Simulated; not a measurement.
System: Zn₃CdS₄, space group Pmm2 (No. 25) (cell built by us, not taken from a database).

Structure:
```xyz
8
Lattice="3.9176 0.0000 0.0000 0.0000 7.8766 0.0000 0.0000 0.0000 5.5733" Properties=species:S:1:pos:R:3 pbc="T T T"
Zn    1.9588    2.0435    2.7839
Zn    0.0000    3.9383    5.5681
Zn    1.9588    5.8330    2.7839
Cd    0.0000    0.0000    5.5621
S     1.9588    0.0000    1.5963
S     0.0000    2.0878    4.1133
S     1.9588    3.9383    1.3455
S     0.0000    5.7888    4.1133
```

How it was computed, with an electronic-structure code: proper piezoelectric stress tensor of an insulator from Berry phases at small strains, Voigt columns xx yy zz yz xz xy, Cartesian axes of the cell vectors; plane waves with PAW datasets, Γ-centred k mesh. Level: PBE, no spin polarisation.

- wave cutoff: 420 eV
- k mesh: 8×4×6
- occupations: fixed
- pressure: 0 GPa
- ions: relaxed
- strain amplitude: 0.002

What does the calculation give for the piezoelectric tensor e in Voigt notation?

The largest component is e24 = −0.096 C/m². Five components exceed 1 % of the largest: e15 = 0.090, e24 = −0.096, e31 = 0.070, e32 = −0.070, e33 = 0.021 C/m².

|  | xx | yy | zz | yz | xz | xy |
| --- | --- | --- | --- | --- | --- | --- |
| x | 0.000 | 0.000 | 0.000 | 0.000 | 0.090 | 0.000 |
| y | 0.000 | 0.000 | 0.000 | −0.096 | 0.000 | 0.000 |
| z | 0.070 | −0.070 | 0.021 | 0.000 | 0.000 | 0.000 |

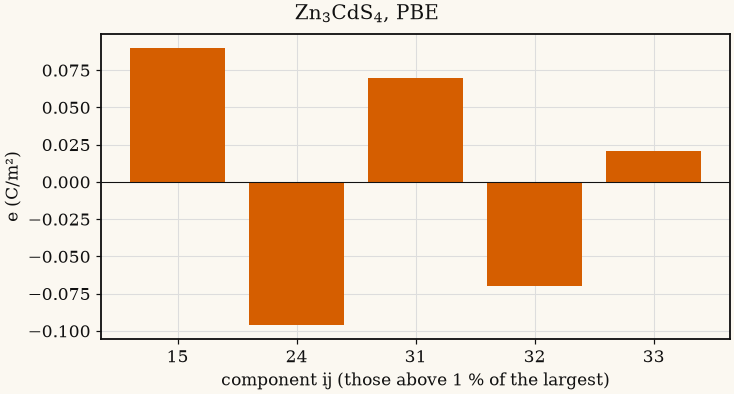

Timing: the PBE elastic-constant run behind this (8 atoms in its input) needed 11 min of wall time on 4 threads of Intel Xeon 6975P-C (Granite Rapids), with a peak memory of 1.1 GiB. Launch command: `dft run input.yaml --threads 4 --pin off --max-ram 8192MiB --backend cpu --events-out ev --progress --plain --runs-dir out`. The host was shared with other jobs. The program was a development build.
